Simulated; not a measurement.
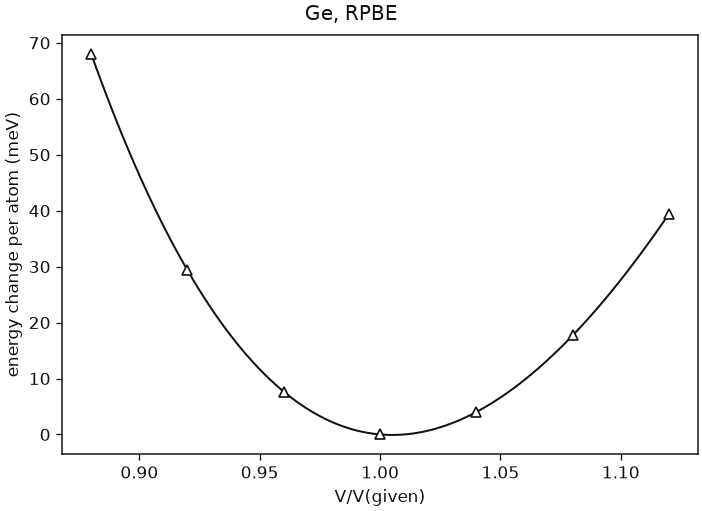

The picture above shows the energy change per atom against V/V(given) for Ge, space group Fm-3m (No. 225).

The given structure:
```
CELL_PARAMETERS angstrom
0.00000 2.15707 2.15707
2.15707 0.00000 2.15707
2.15707 2.15707 0.00000
ATOMIC_POSITIONS crystal
Ge 0.00000 0.00000 0.00000
```

Computed with an electronic-structure code: plane-wave DFT, scalar-relativistic PAW made under PBE with cores redone for the functional, no dispersion; the given relaxed cell is scaled uniformly, energy at zero smearing counts from the unscaled cell, pressure at the given Fermi-Dirac smearing is positive in compression. Level: RPBE, no spin polarisation.

wave cutoff 420 eV; smearing width 0.1 eV; k mesh 14×14×14.

V(given) is 20.07 Å³/atom.

From this curve and the settings, what does the calculation give for the pressure at the same points?

The pressure falls from 9.86 GPa at V/V(given) 0.88 to −5.03 GPa at 1.12, and changes sign near 1.00.

```json
{"V/V(given)": "0.88", "pressure (GPa)": "9.86"}
{"V/V(given)": "0.92", "pressure (GPa)": "5.94"}
{"V/V(given)": "0.96", "pressure (GPa)": "2.80"}
{"V/V(given)": "1.00", "pressure (GPa)": "0.22"}
{"V/V(given)": "1.04", "pressure (GPa)": "-1.89"}
{"V/V(given)": "1.08", "pressure (GPa)": "-3.62"}
{"V/V(given)": "1.12", "pressure (GPa)": "-5.03"}
```

Timing: 7 timed runs behind this (RPBE equation of state) needed 0.67 to 1.3 s of wall time each (median 1 s), on 2 threads (processor not recorded). The program was a development build.
